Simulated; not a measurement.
**Geometry relaxation, with input and output: YbO (part 1 of 2)**

The run: geometry relaxation of YbO (Fm-3m, 2 atoms in the cell). Method and program: DFT PBE+U, scalar-relativistic, plane waves, PAW, Ueff = 6 eV on Yb f, no spin polarisation.

The structure was built on a prototype by a generator; it need not be a known phase. Figures and captions count atoms from 1; the log counts them from 0 in places.

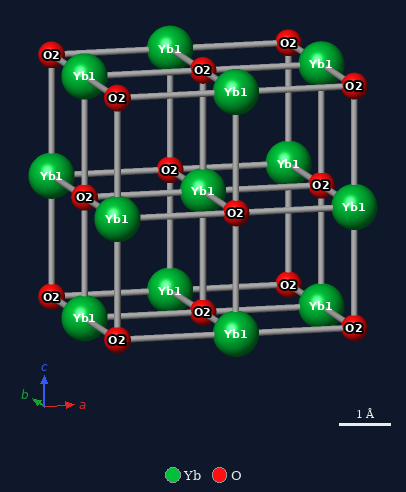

Fig. 1: The input geometry (ball-and-stick view of the cell 4 times as large as that of the calculation, set on its symmetry axes, seen slightly off an axis; atoms are numbered from 1 in the order of the input). An atom can appear more than once, as a periodic image.

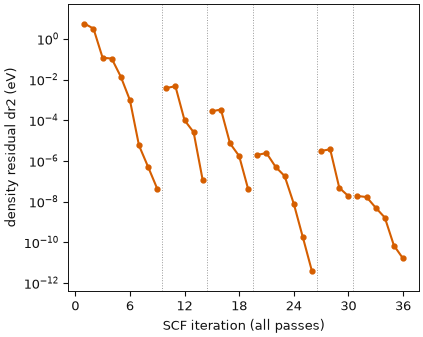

Fig. 2: Convergence of the self-consistent field: density residual dr2 against the SCF iteration. The dotted lines part the SCF passes of the relaxation: geometry steps, rejected trials and re-solves on a re-selected basis. The 6 passes take 4 to 9 iterations each, 36 in all.

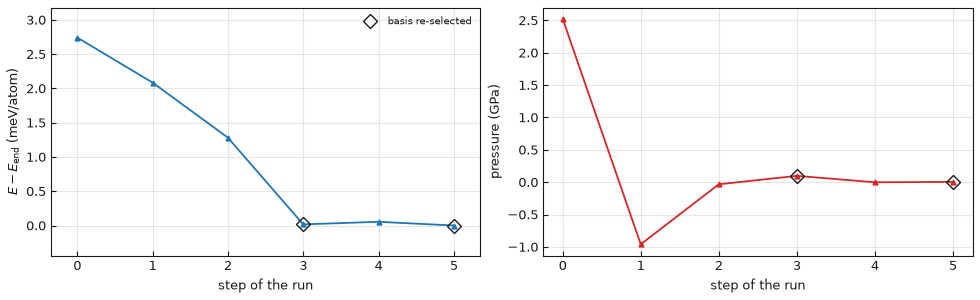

Fig. 3: Progress of the relaxation, step by step (the first geometry is step 0 here and step 1 in the log).

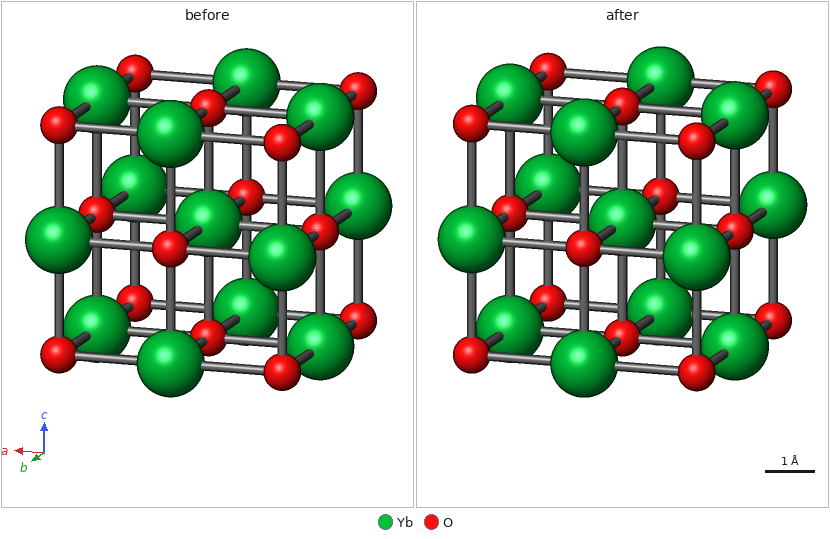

Fig. 4: Before (left) and after (right) the relaxation, at one scale (ball-and-stick view of the cell 4 times as large as that of the calculation, set on its symmetry axes, seen at an oblique angle). No atom moves by more than 0.005 Å relative to the cell. The drawn cell changes as follows: a = b = c 4.876 → 4.914 Å (+0.8 %); the volume changes by +2.4 %. Distances before and after: Yb1–O2 2.438 → 2.457 Å. The space group stays Fm-3m (No. 225). The energy falls by 2.7 meV per atom in 3 geometry steps. All forces vanish by symmetry, so only the cell relaxes. The pressure goes from 2.52 to 0.00 GPa. The basis was re-selected once at an unchanged geometry, which shifts the energy a little without any move. The energy change given includes the shifts at the re-selections in mid-walk, which come without any move. A last SCF at the same geometry on a re-selected plane-wave basis shifts the energy by −0.1 meV per atom. (Atoms are counted from 1 in the order of the input.)

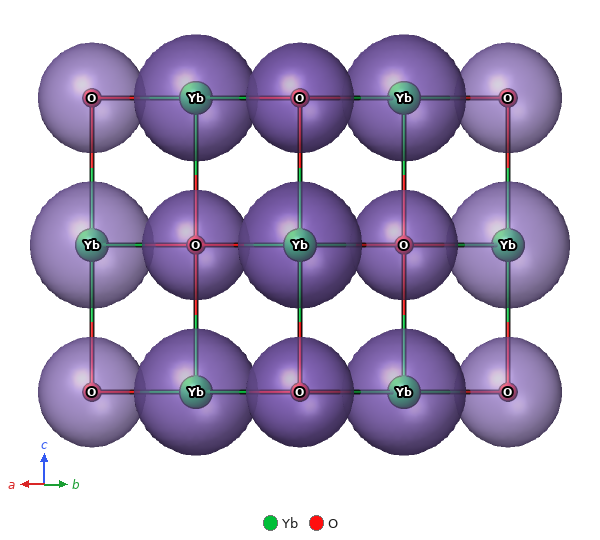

Fig. 5: Isosurface of the valence pseudo-density at 0.5 e/Å³ (purple), seen along [110]. Sticks mark near contacts. The outline is the cell set on symmetry axes. At this value the density breaks into separate islands; it holds about 85 % of the electrons treated as valence (semicore included). It is pinched off along the Yb–O (2.46 Å) contacts. On the grid the lowest density along these lines, outside the cores, is 0.29 e/Å³ (Yb–O, 2.46 Å). Core electrons are frozen (PAW), so the fields are smoothed inside the atomic spheres.

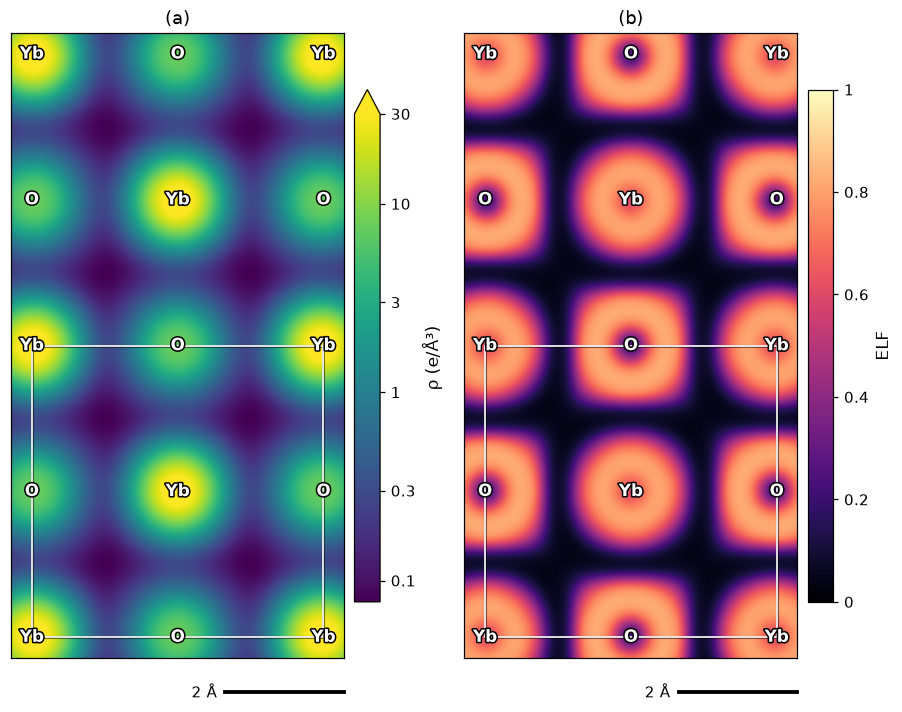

Fig. 6: (a) valence charge density (pseudo); (b) electron localisation function on the (001) plane of the conventional cell. Away from the nuclei the density in this plane falls to 0.08 e/Å³ at its lowest. The strong features right at Yb lie inside the PAW spheres (semicore, d or f shells) and say nothing about bonding.

The input that produced these results follows, with the program's output.

**The input**
```yaml
crystal:
  lattice:
    - [0.0, 2.43807275, 2.43807275]
    - [2.43807275, 0.0, 2.43807275]
    - [2.43807275, 2.43807275, 0.0]
  atoms:
    - { symbol: Yb, position: [0.5, 0.5, 0.5] }
    - { symbol: O, position: [0.0, 0.0, 0.0] }
basis:
  ecutwfc: 420
kpoints:
  mp_grid: { grid: [8, 8, 8] }
hamiltonian:
  xc: pbe
  hubbard: { sites: [{ species: Yb, l: f, u_eff: 6.0 }] }
scf:
  occupations: { method: gaussian, width: 0.02 }
output:
  forces: true
  stress: true
  eigenvalues: true
  write_density: true
  write_potential: true
  elf: true
  volumetric_format: npy
relax:
  adjacent_minimum: "off"
  f_tol: 0.005
  max_steps: 80
  cell: { stress_tol: 0.05 }
```

Command:
```bash
dft run input.yaml --threads 8 --pin off --max-ram 14336MiB --backend cpu --events-out ev --progress --plain --runs-dir out
```

**Log**
```
Yb: projections on atomic orbitals take those of the free atom [Kr 4d10] 4f14 5s2 5p6 5d0 6s2, of charge +0.00 (hamiltonian.pseudopotentials.projection_atoms); the dataset's partial waves leave at most 1.5e-4 of an orbital's norm unspanned inside its sphere
O: projections on atomic orbitals take those of the free atom [He] 2s2 2p4, of charge +0.00 (hamiltonian.pseudopotentials.projection_atoms); the dataset's partial waves leave at most 1.9e-8 of an orbital's norm unspanned inside its sphere
Engine: dft, x86_64-unknown-linux-gnu
Pseudopotentials: kind: paw
Pseudopotential: Yb, paw, valence charge 24, recommended cutoff 420 eV (normal), Yb.paw
Pseudopotential: O, paw, valence charge 6, recommended cutoff 420 eV (normal), O.paw
Functional definition: PBE
  parameter kappa = 0.804
  parameter beta = 0.06672455060314922
  exchange = pbe_x(kappa = kappa, mu = beta*pi^2/3)
  correlation = pbe_c(beta = beta)
Crystal: 2 atoms, lattice volume = 28.985 Å³
Basis set: ecut = 420 eV, 537 PW (Γ), exchange–correlation on 48×48×48 points (8 copies of the dense FFT grid, shifted against one another)
Bands: 19, of which v1, the nominal top of the filled ones, is band 15 counted from 1 (14 counted from 0)
Symmetry: 48 space group operations
Space group: Fm-3m (ITA 225), of the structure as read, at distance tolerance 3.1e-5 Å
k-points: 29 of 512
Non-local potential: Yb, projectors of the file, l = 0: 3, l = 1: 2, l = 2: 2, l = 3: 3
Non-local potential: O, projectors of the file, l = 0: 2, l = 1: 2, l = 2: 1
PAW form: soft (Blöchl's): semilocal exchange-correlation on the pseudo side does not see the compensation charge
PAW one-centre angular grid: Yb, 590 points (default); XC on 64 Gauss nodes
PAW one-centre angular grid: O, 110 points (default); XC on 64 Gauss nodes
Initial density: superposition of atomic densities (chi_scale 0.1, normalization cell)
Initial wavefunctions: pseudopotential atomic-orbital guess
Functional: x = pbe(κ = 0.804, μ = 0.2195149727645171), c = pbe(β = 0.06672455060314922)
SCF iter   1: F=—  HF=-14366.608605 eV  |F-HF|=—  |Δ(HF+E_count)|=         —  Δρ=1.32e-1  dr2=5.65e0  ethr=3.10e-3  ⟨swp⟩=5.6  Hψ=2787  notcnv=0
preconditioner: auto → none  [insulator: Δε(μ)=1.237 eV  Ē_g=13.404 eV  σ=0.020 eV  W_gap=1.00  n_scr=14 (ndim 8)  ℏωp=36.5 eV  f_vac=0.000  D(μ)=0.00/eV (n_scr^D=0)  ε∞_Penn≈8.4]
SCF iter   2: F=—  HF=-14365.998418 eV  |F-HF|=—  |Δ(HF+E_count)|=   6.10e-1  Δρ=1.27e-1  dr2=3.22e0  ethr=3.10e-3  ⟨swp⟩=4.2  Hψ=1629  notcnv=0
SCF iter   3: F=—  HF=-14365.188987 eV  |F-HF|=—  |Δ(HF+E_count)|=   8.09e-1  Δρ=2.20e-2  dr2=1.19e-1  ethr=3.10e-3  ⟨swp⟩=3.0  Hψ=1296  notcnv=0
SCF iter   4: F=—  HF=-14365.243415 eV  |F-HF|=—  |Δ(HF+E_count)|=   5.44e-2  Δρ=2.30e-2  dr2=1.08e-1  ethr=3.97e-4  ⟨swp⟩=3.1  Hψ=1434  notcnv=0
SCF iter   5: F=—  HF=-14365.196220 eV  |F-HF|=—  |Δ(HF+E_count)|=   4.72e-2  Δρ=5.89e-3  dr2=1.39e-2  ethr=3.60e-4  ⟨swp⟩=3.3  Hψ=1248  notcnv=0
SCF iter   6: F=—  HF=-14365.193346 eV  |F-HF|=—  |Δ(HF+E_count)|=   2.87e-3  Δρ=1.71e-3  dr2=9.83e-4  ethr=4.62e-5  ⟨swp⟩=2.1  Hψ=961  notcnv=0
SCF iter   7: F=—  HF=-14365.193065 eV  |F-HF|=—  |Δ(HF+E_count)|=   2.81e-4  Δρ=2.04e-4  dr2=5.77e-6  ethr=3.28e-6  ⟨swp⟩=2.0  Hψ=752  notcnv=0
SCF iter   8: F=—  HF=-14365.193064 eV  |F-HF|=—  |Δ(HF+E_count)|=   8.77e-7  Δρ=4.95e-5  dr2=5.11e-7  ethr=1.92e-8  ⟨swp⟩=2.7  Hψ=1121  notcnv=0
SCF iter   9: F=-14365.193064 eV  HF=-14365.193064 eV  |F-HF|=1.22e-8  |Δ(HF+E_count)|=   2.56e-8  Δρ=1.29e-5  dr2=4.34e-8  ethr=3.33e-10  ⟨swp⟩=12.6  Hψ=5119  notcnv=0
SCF 1 converged in 9 iterations: F = -14365.193064 eV  dr2 = 4.34e-8
  greatest PAW one-centre occupation: 0.996 electrons in one spin orbital (limit 2), on the Yb atom at site 0 (counted from 0), in its partial waves of l = 0
relax step   1: F+E_penalty+E_count = -14365.19306387 eV  Δ(F+E_penalty+E_count) = +0.000e0 eV  max|allowed force component| = 5.384e-29 eV/Å  Δτ_max = 0.0000 Å  P = +2.525 GPa  Ω = 28.985 Å³  (9 SCF iters, dr2 threshold 1.00e-7 eV, accepted)
Crystal: 2 atoms, lattice volume = 29.896 Å³
Basis set: ecut = 420 eV, 561 PW (Γ), exchange–correlation on 48×48×48 points (8 copies of the dense FFT grid, shifted against one another)
Initial density: handed on by an earlier stage of this run
Initial wavefunctions: those handed on with the density
iter 1 solved again at ethr=1.29e-5 eV; its pass at ethr=3.10e-3 eV (dr2=3.86e-3 eV) is discarded
SCF iter   1: F=—  HF=-14365.195208 eV  |F-HF|=—  |Δ(HF+E_count)|=         —  Δρ=3.66e-3  dr2=3.86e-3  ethr=1.29e-5  ⟨swp⟩=2.1  Hψ=3915  notcnv=0
preconditioner: auto → none  [insulator: Δε(μ)=0.905 eV  Ē_g=12.744 eV  σ=0.020 eV  W_gap=1.00  n_scr=14 (ndim 8)  ℏωp=35.9 eV  f_vac=0.015  D(μ)=0.00/eV (n_scr^D=0)  ε∞_Penn≈9.0]
SCF iter   2: F=—  HF=-14365.195759 eV  |F-HF|=—  |Δ(HF+E_count)|=   5.51e-4  Δρ=4.19e-3  dr2=4.70e-3  ethr=1.29e-5  ⟨swp⟩=3.4  Hψ=1413  notcnv=0
SCF iter   3: F=—  HF=-14365.194361 eV  |F-HF|=—  |Δ(HF+E_count)|=   1.40e-3  Δρ=7.88e-4  dr2=1.01e-4  ethr=1.29e-5  ⟨swp⟩=3.0  Hψ=1185  notcnv=0
SCF iter   4: F=—  HF=-14365.194374 eV  |F-HF|=—  |Δ(HF+E_count)|=   1.30e-5  Δρ=2.82e-4  dr2=2.59e-5  ethr=3.35e-7  ⟨swp⟩=2.8  Hψ=1036  notcnv=0
SCF iter   5: F=-14365.194378 eV  HF=-14365.194378 eV  |F-HF|=4.55e-8  |Δ(HF+E_count)|=   4.55e-6  Δρ=3.61e-5  dr2=1.12e-7  ethr=6.67e-10  ⟨swp⟩=12.7  Hψ=5889  notcnv=0
SCF 2 converged in 5 iterations: F = -14365.194378 eV  dr2 = 1.12e-7
relax step   2: F+E_penalty+E_count = -14365.19437832 eV  Δ(F+E_penalty+E_count) = -1.314e-3 eV  max|allowed force component| = 2.307e-29 eV/Å  Δτ_max = 0.0000 Å  P = -0.960 GPa  Ω = 29.896 Å³  energy of the carried Pulay correction = -2.887e-3 eV  (5 SCF iters, dr2 threshold 2.00e-7 eV, accepted)
Crystal: 2 atoms, lattice volume = 29.639 Å³
iter 1 solved again at ethr=1.03e-6 eV; its pass at ethr=3.10e-3 eV (dr2=3.08e-4 eV) is discarded
SCF iter   1: F=—  HF=-14365.196046 eV  |F-HF|=—  |Δ(HF+E_count)|=         —  Δρ=9.89e-4  dr2=2.76e-4  ethr=1.03e-6  ⟨swp⟩=2.8  Hψ=3442  notcnv=0
preconditioner: auto → none  [insulator: Δε(μ)=0.878 eV  Ē_g=12.755 eV  σ=0.020 eV  W_gap=1.00  n_scr=14 (ndim 8)  ℏωp=36.1 eV  f_vac=0.011  D(μ)=0.00/eV (n_scr^D=0)  ε∞_Penn≈9.0]
SCF iter   2: F=—  HF=-14365.196083 eV  |F-HF|=—  |Δ(HF+E_count)|=   3.66e-5  Δρ=1.14e-3  dr2=3.38e-4  ethr=9.18e-7  ⟨swp⟩=3.0  Hψ=1273  notcnv=0
SCF iter   3: F=—  HF=-14365.195983 eV  |F-HF|=—  |Δ(HF+E_count)|=   9.99e-5  Δρ=2.16e-4  dr2=7.28e-6  ethr=9.18e-7  ⟨swp⟩=2.1  Hψ=891  notcnv=0
SCF iter   4: F=—  HF=-14365.195985 eV  |F-HF|=—  |Δ(HF+E_count)|=   2.06e-6  Δρ=7.59e-5  dr2=1.75e-6  ethr=2.43e-8  ⟨swp⟩=2.3  Hψ=1021  notcnv=0
SCF iter   5: F=-14365.195985 eV  HF=-14365.195985 eV  |F-HF|=1.68e-8  |Δ(HF+E_count)|=   2.17e-7  Δρ=1.48e-5  dr2=3.98e-8  ethr=6.67e-10  ⟨swp⟩=9.8  Hψ=5170  notcnv=0
SCF 3 converged in 5 iterations: F = -14365.195985 eV  dr2 = 3.98e-8
```

Run time: the PBE+U cell relaxation behind this (2 atoms in its input) took 2 s (wall time) on 8 threads of Intel Xeon 6975P-C (Granite Rapids), with a peak memory of 0.39 GiB. The host was shared, and the program was a development build.
